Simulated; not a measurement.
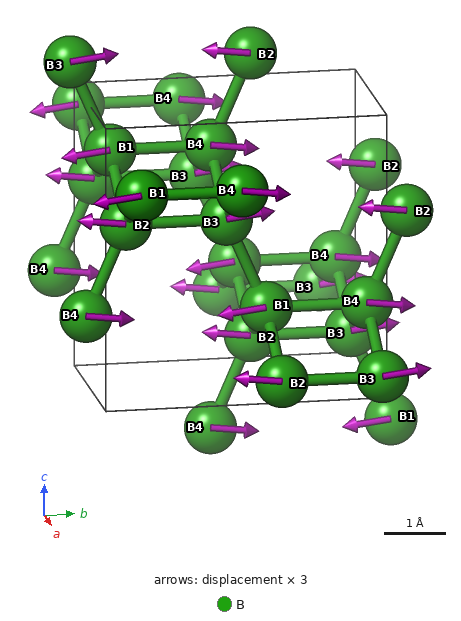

This is a relaxation of a crystal of B (a generated structure, set up in Imma) (coarse preliminary run). The starting structure is drawn; purple arrows show the displacements (the part carried along by the change of the cell is left out), 3 times their true length.

A ball-and-stick model of the conventional cell (2 times the calculation's cell), seen slightly off an axis. Lengths and directions refer to the drawn axes.

Method: DFT PBE, scalar-relativistic, plane waves, PAW. Set-up: plane-wave cutoff 420 eV; k-point mesh 8 × 8 × 8; occupations gaussian; smearing width 0.1 eV; no spin polarisation; cell and atoms relaxed; force threshold 0.04 eV/Å; at most 70 steps.

What did the optimiser do to the structure, and how much energy did it gain?

The largest moves relative to the cell, 0.28 Å, are those of B1, B2, B3 and B4. B4 goes roughly along +b. The drawn cell changes as follows: a 2.871 → 3.004 Å (+4.7 %), b 4.699 → 3.867 Å (−17.7 %), c 4.825 → 5.232 Å (+8.4 %); the volume changes by −6.6 %. Among the contacts that change: B1–B4 3.018 → 1.933 Å, B1–B4 (another image) 1.682 → 1.934 Å, B1–B2 1.680 → 1.741 Å. New near contacts form: B1–B4 (3.02 → 1.93 Å), B2–B3 (3.02 → 1.93 Å). Bond angles that change, for instance: B3–B1–B4 113.5° → 90.0°. The space group (tolerance 0.01 Å) goes from Imma (No. 74) to Cmmm (No. 65). The energy falls by 217 meV per atom in 13 accepted moves (15 points after the start). The largest force component goes from 1.6 to 0.0037 eV/Å. Pressure: 19.92 GPa at the start and −0.10 GPa at the end. At 2 points the geometry stayed and the basis and grid were re-selected for the new cell (energy shift of 2.1 meV per atom at most each time). The run took 36 s on 1 thread of Arm Neoverse V1, on a shared host, peak memory 0.31 GiB.
